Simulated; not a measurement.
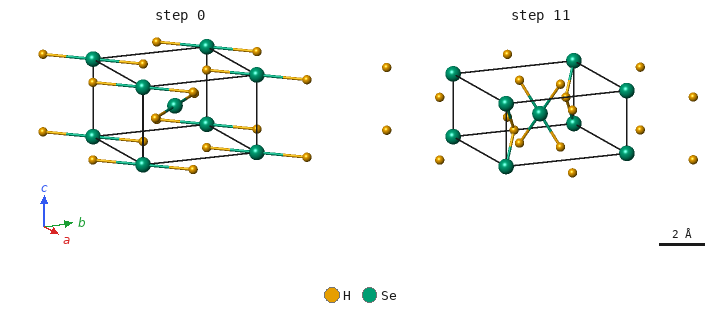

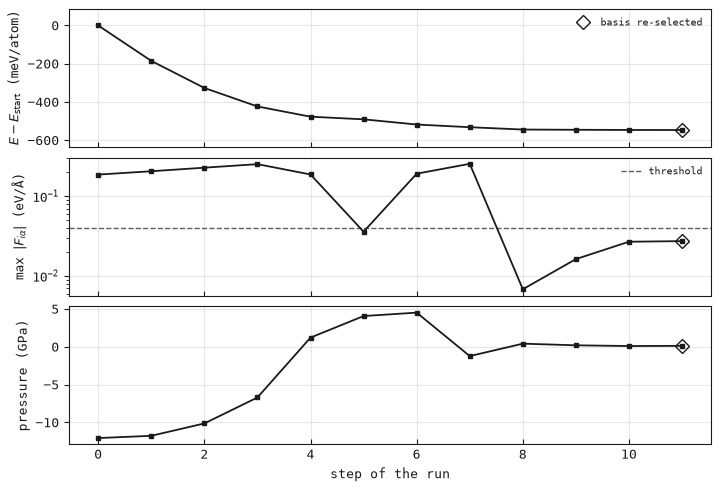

First and last geometry of a relaxation of crystalline H2Se (built on the rutile_136 type) (coarse preliminary run), with the history of the run. The picture is a ball-and-stick view of the cell of the calculation, seen slightly off an axis.

Case: rutile type (P4_2/mnm, No. 136).

Level of theory: DFT PBE, scalar-relativistic, plane waves, PAW. Set-up: plane-wave cutoff 420 eV; k-point mesh 4 × 4 × 6; occupations gaussian; smearing width 0.1 eV; no spin polarisation; cell and atoms relaxed; force threshold 0.04 eV/Å; at most 70 steps.

**What do the curves and the structures tell?**

It converged. The largest moves relative to the cell, 0.64 Å, are those of H atoms. Se stays in place. Cell: a = b 5.595 → 5.939 Å (+6.2 %), c 3.604 → 2.918 Å (−19.0 %). Volume −8.8 %. Some distances before and after: H–Se 2.421 → 3.210 Å, Se–Se 3.604 → 2.918 Å, H–Se 2.367 → 1.763 Å. New near contacts form: H–Se (2.37 → 1.76 Å). The space group stays P4_2/mnm (No. 136). The energy falls by 546 meV per atom in 10 accepted moves (11 points after the start). Largest force component: 0.19 eV/Å at the start, 0.027 eV/Å at the end. The pressure goes from −12.06 to 0.13 GPa. The SCF was repeated once at an unchanged geometry on a basis and grid sized afresh for the cell, which shifted the energy by 0.2 meV per atom at most. Cost: 22 s on 1 thread of Intel(R) Xeon(R) 6975P-C (Granite Rapids), on a shared host, peak memory 0.4 GiB.
